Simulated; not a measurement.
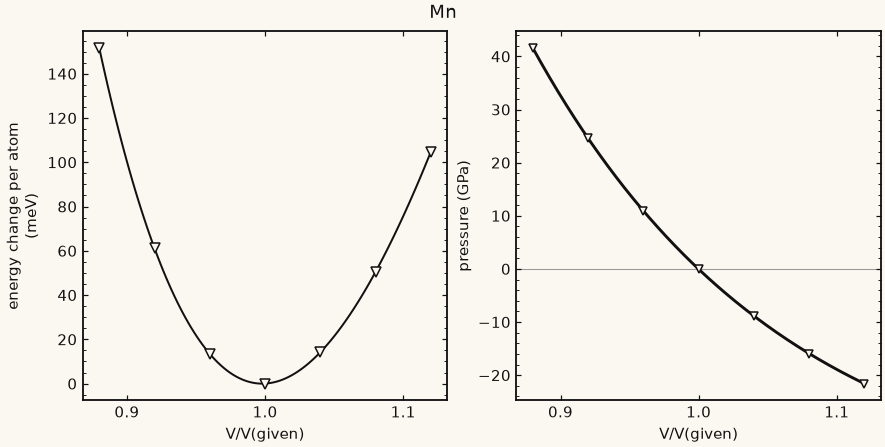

Figure. Energy change per atom and pressure against V/V(given) for Mn, space group P6/mmm (No. 191).

V(given) is 11.19 Å³/atom.

A third-order Birch–Murnaghan fit gives V0 = 11.17 Å³/atom, B0 = 248 GPa and B′ = 4.4. The energy change per atom is 152 meV at V/V(given) 0.88 and 105 meV at 1.12; the lowest computed point is at V/V(given) 1.00 (0 meV), and no other minimum shows. The pressure falls from 41.55 GPa at V/V(given) 0.88 to −21.60 GPa at 1.12, and changes sign near 1.00.

Calculation: plane-wave DFT, scalar-relativistic PAW made under PBE with cores redone for the functional, no dispersion; the given relaxed cell is scaled uniformly, energy at zero smearing counts from the unscaled cell, pressure at the given Fermi-Dirac smearing is positive in compression. Level: BLYP, no spin polarisation.

```
       setting     value
   wave cutoff    420 eV
smearing width    0.1 eV
        k mesh  10×10×14
```

Cell as given: a = 3.947 Å, b = 3.947 Å, c = 2.489 Å, α = 90.00°, β = 90.00°, γ = 120.00°; 3 atoms.

Keep in mind: held non-magnetic: a magnetic state may lie lower.

Input of one of the runs behind the figure:
```
crystal:
  lattice:
    - [3.8938691351, 0.0, 0.0]
    - [-1.9469345675, 3.3721895901, 0.0]
    - [0.0, 0.0, 2.4552621678]
  atoms:
    - { symbol: Mn, position: [1.0, 0.0, 0.0] }
    - { symbol: Mn, position: [0.3333333333, 0.6666666667, 0.5] }
    - { symbol: Mn, position: [0.6666666667, 0.3333333333, 0.5] }
hamiltonian:
  xc: blyp
  pseudopotentials:
    kind: paw
    paw:
      Mn: "pseudopotentials/Mn.paw"
basis:
  ecutwfc: 420
  fft_grid_basis: typed
kpoints:
  mp_grid: { grid: [10, 10, 14], shift: [0, 0, 0] }
magnetization:
  spin_polarized: false
scf:
  occupations: { method: fermi_dirac, width: 0.1 }
  lower_state_search: "off"
output:
  stress: true
```

Timing: 7 timed runs behind this (BLYP equation of state; inputs of 3 atoms) took 3.1 to 5.3 s of wall time each (median 4.7 s), on 2 threads (processor not recorded). The program was a development build.
